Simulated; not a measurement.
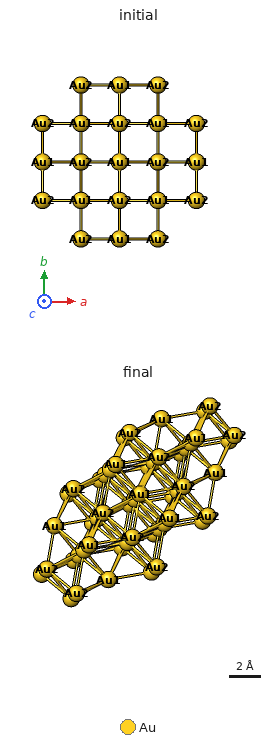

The structure of solid Au (a generated structure, set up in I4_1/amd) before (top) and after (bottom) a relaxation, at one scale.

The picture is a ball-and-stick view of the conventional cell (2 times the calculation's cell), seen along the c axis. Lengths and directions refer to the drawn axes.

Phase: beta-Sn type.

Theory: DFT, r2SCAN, plane waves (500 eV) with PAW, scalar-relativistic.

Input file:
```yaml
crystal:
  lattice:
    - [-2.5357611069, 2.5357611069, 1.3845255643]
    - [2.5357611069, -2.5357611069, 1.3845255643]
    - [2.5357611069, 2.5357611069, -1.3845255643]
  atoms:
    - { symbol: Au, position: [0.0, 0.0, 0.0] }
    - { symbol: Au, position: [0.75, 0.25, 0.5] }
hamiltonian:
  xc: r2scan
  pseudopotentials:
    kind: paw
    paw:
      Au: "pseudopotentials/Au.paw"
basis:
  ecutwfc: 500
  fft_grid_basis: typed
kpoints:
  mp_grid: { grid: [13, 13, 9], shift: [0, 0, 0] }
magnetization:
  spin_polarized: false
scf:
  occupations: { method: fermi_dirac, width: 0.1 }
relax:
  max_steps: 60
  f_tol: 0.01
  cell: {}
output:
  write_density: true
  write_potential: true
  elf: true
  volumetric_format: npy
```

Command:
```bash
dft run input.yaml --threads 1 --pin off --max-ram 3584MiB --backend cpu --events-out ev --progress --plain --runs-dir out
```

> Describe what moved and what it gained.

The run was cut off at its time limit before the program reported convergence, but its last step already meets the force threshold: the largest component is under 0.0001 eV/Å against 0.01 eV/Å. The pressure is within 0.01 GPa of its target. After 29 accepted moves (31 points after the start) the energy has fallen by 0.433 eV per cell of the calculation. Largest force component: 0.00016 eV/Å at the start, under 0.0001 eV/Å at the end. The pressure goes from 12.53 to 0.00 GPa. The line search rejected the trial step at point 27 of the run, counted from 0. At 1 point the geometry stayed and the basis and grid were re-selected for the new cell (energy shift of 5.3 meV per cell of the calculation at most each time). The largest moves relative to the cell, 0.21 Å, are those of Au1 and Au2. Au1 goes along [−1 1 0]. The volume changes by −1.7 %, with a = b 5.072 → 5.620 Å (+10.8 %), c 2.769 → 2.895 Å (+4.6 %), α 90.0° → 75.1°, β 90.0° → 75.1°, γ 90.0° → 53.1°. Some distances before and after: Au1–Au1 3.844 → 2.899 Å, Au1–Au2 3.278 → 2.934 Å, Au1–Au2 (another image) 2.629 → 2.931 Å, Au1–Au1 (another image) 2.769 → 2.895 Å. Bond angles that change, for instance: Au2–Au1–Au2 94.0° → 146.7°, Au2–Au1–Au2 94.0° → 59.3°, Au2–Au1–Au2 94.0° → 110.5°. The space group (tolerance 0.01 Å) goes from I4_1/amd (No. 141) to P6_3/mmc (No. 194). The run took 30 min on 1 thread of Intel(R) Xeon(R) Platinum 8259CL CPU @ 2.50GHz (Skylake/Cascade Lake) (shared host), peak memory 0.91 GiB.
